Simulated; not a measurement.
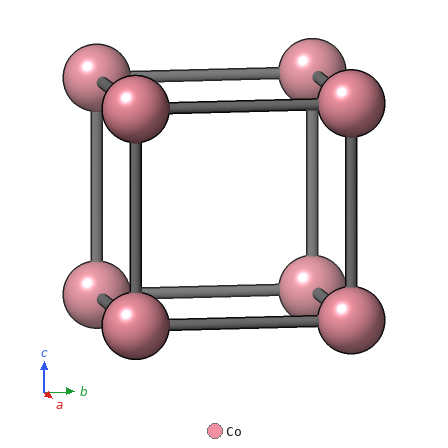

System: Co, space group Pm-3m (No. 221). The picture shows the conventional cell.

Starting cell:
```
CELL_PARAMETERS angstrom
2.30577 0.00000 0.00000
0.00000 2.30577 0.00000
0.00000 0.00000 2.30577
ATOMIC_POSITIONS crystal
Co 0.00000 0.00000 0.00000
```

Computed with an electronic-structure code: plane-wave DFT, scalar-relativistic PAW made under PBE with cores redone for the functional, no dispersion; the given relaxed cell is scaled uniformly, energy at zero smearing counts from the unscaled cell, pressure at the given Fermi-Dirac smearing is positive in compression. Level: RPBE, no spin polarisation.

- wave cutoff: 420 eV
- smearing width: 0.1 eV
- k mesh: 15×15×15

V(given) is 12.26 Å³/atom; the printed pressures vanish at a volume slightly off the minimum of the energy fit, as a finite basis (Pulay stress) and smearing make them.

Predict the energy change per atom and pressure against V/V(given). The V/V(given) takes the values 0.88, 0.92, 0.96, 1.00, 1.04, 1.08, 1.12.

A third-order Birch–Murnaghan fit gives V0 = 12.20 Å³/atom, B0 = 169 GPa and B′ = 4.7. The energy change per atom is 109 meV at V/V(given) 0.88 and 80 meV at 1.12; the lowest computed point is at V/V(given) 1.00 (0 meV), in a single well. The pressure falls from 28.63 GPa at V/V(given) 0.88 to −14.23 GPa at 1.12, and changes sign near 1.00.

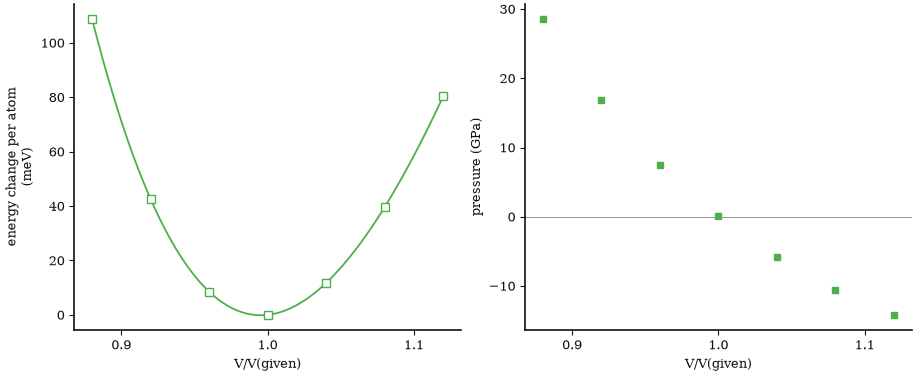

Note: held non-magnetic: a magnetic state may lie lower.

Cost: 7 timed runs behind this (RPBE equation of state) took 0.76 to 1.1 s of wall time each (median 0.77 s), on 2 threads (processor not recorded). The program was a development build.
